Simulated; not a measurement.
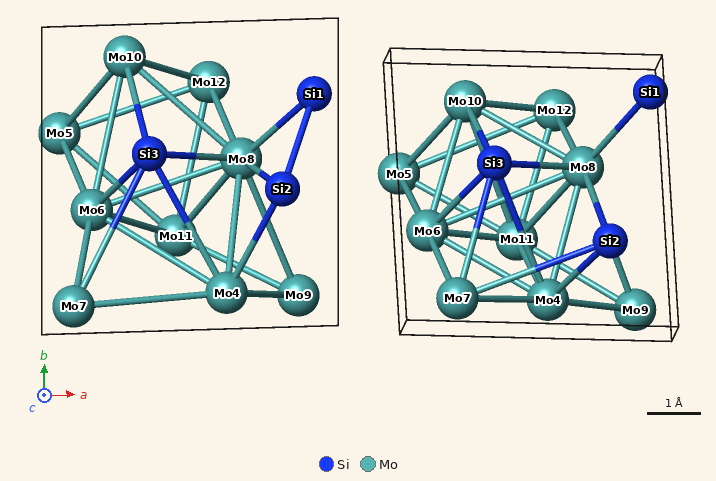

Two geometries of an amorphous cell of composition SiMo3 (coarse preliminary run), drawn at one scale. One is the start of a relaxation, the other its converged end. A ball-and-stick model of the cell of the calculation, seen along the c axis.

Computed with DFT PBE, scalar-relativistic, plane waves, PAW. Set-up: plane-wave cutoff 420 eV; k-point mesh 2 × 2 × 2; occupations gaussian; smearing width 0.1 eV; mesh shifted by (0.5, 0.5, 0.5); no spin polarisation; cell and atoms relaxed; force threshold 0.04 eV/Å; at most 70 steps.

Question: Which of the two is the end point?

Answer: The right one is the relaxed one. Case: atoms packed at random at 1.25 times the crystal's volume. The energy falls by 8.289 eV per cell of the calculation in 13 accepted moves (14 points after the start). Largest force component: 2.6 eV/Å at the start, 0.017 eV/Å at the end. Pressure: −25.05 GPa at the start and 0.00 GPa at the end. At 1 point the geometry stayed and the basis and grid were re-selected for the new cell (energy shift of 5.8 meV per cell of the calculation at most each time). The atom that moves furthest relative to the cell is Mo7 (0.76 Å along [1 0 1]). Largest moves by element: Mo 0.76 Å, Si 0.69 Å. The volume changes by −18.3 %, with a 5.711 → 5.253 Å (−8.0 %), b 5.900 → 5.238 Å (−11.2 %), c 6.601 → 6.710 Å (+1.6 %), α 88.7° → 83.4°, β 85.2° → 82.3°, γ 88.1° → 94.4°. Near-neighbour distances that change, for instance: Si1–Mo6 4.233 → 2.590 Å, Si1–Mo4 4.615 → 3.131 Å, Si1–Si2 4.280 → 2.945 Å, Mo4–Mo7 3.056 → 4.334 Å. New near contacts form, among them: Mo10–Mo11 (4.25 → 3.10 Å), Mo4–Mo11 (another periodic image) (4.22 → 3.09 Å), Mo4–Mo8 (3.75 → 3.08 Å), Mo5–Mo7 (3.74 → 3.08 Å). Near contacts open, among them: Mo4–Mo11 (3.03 → 4.18 Å), Mo4–Mo7 (3.06 → 4.33 Å), Mo7–Mo10 (3.03 → 4.18 Å), Si1–Si2 (2.19 → 3.12 Å).

Limits of the set-up: the periodic images lie only 5.7 Å apart, so the values are limited by the cell's size.

The PBE cell relaxation behind this (12 atoms in its input) took 2.1 min of wall time on 2 threads of Intel Xeon at 2.5 GHz (Skylake/Cascade Lake), with a peak memory of 0.53 GiB. The command was `dft run input.yaml --threads 2 --pin off --max-ram 5120MiB --backend cpu --events-out ev --progress --plain --runs-dir out`. The host was shared with other jobs. The program was a development build.
